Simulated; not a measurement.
System: rocksalt KF, space group Fm-3m (No. 225), 2 atoms in the primitive cell, relaxed with r2SCAN; unstrained, cubic a = 5.318 Å. The cell is strained along z with the other two lengths held; symmetry fixes the atoms. Points keep the names of the unstrained cell; those that the strain makes unlike carry their directions on the cubic axes x, y, z. Computed with an electronic-structure code: PBE, built-in PAW set, no spin polarisation, no spin-orbit coupling, 8×8×8 k mesh, 420 eV cutoff.

At 0 % the lowest conduction levels at the points plotted lie 6.26 eV (Γ), 8.23 eV (X [001]) and 8.23 eV (X [100]/[010]) above the valence top at Γ.

Question: How does each level move from −4.88 % to +4.67 %?

Answer: Γ falls by 0.45 eV, X [001] rises by 0.21 eV and X [100]/[010] falls by 0.14 eV. Unstrained, the X points are equivalent. At −4.88 % the lowest conduction level is 8.07 eV at X [001] and 8.27 eV at X [100]/[010] above the valence top, a splitting of 0.20 eV, or 41 meV for each 1 % of strain on average. The lowest is the one at Γ, over the whole range, so among these points the gap stays direct.

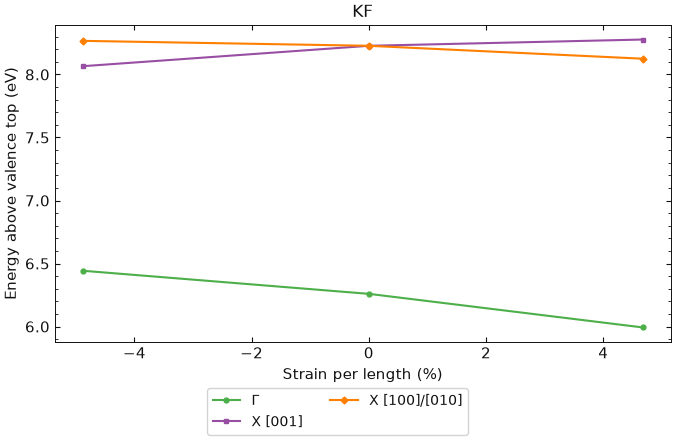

Lowest conduction level at each named k point, counted from the valence-band top at Γ.

| strain | Γ (eV) | X [001] (eV) | X [100]/[010] (eV) |
| --- | --- | --- | --- |
| −4.88 % | 6.44 | 8.07 | 8.27 |
| 0 % | 6.26 | 8.23 | 8.23 |
| +4.67 % | 5.99 | 8.28 | 8.13 |

The strain splits the threefold valence top at Γ, and levels count from its highest part. LDA, GGA and most meta-GGA functionals understate gaps.

Cost: 3 timed runs behind this (PBE single point; inputs of 2 atoms) took 0.6 to 3.5 s of wall time each, on 2 to 4 threads (processor not recorded). The program was a development build.
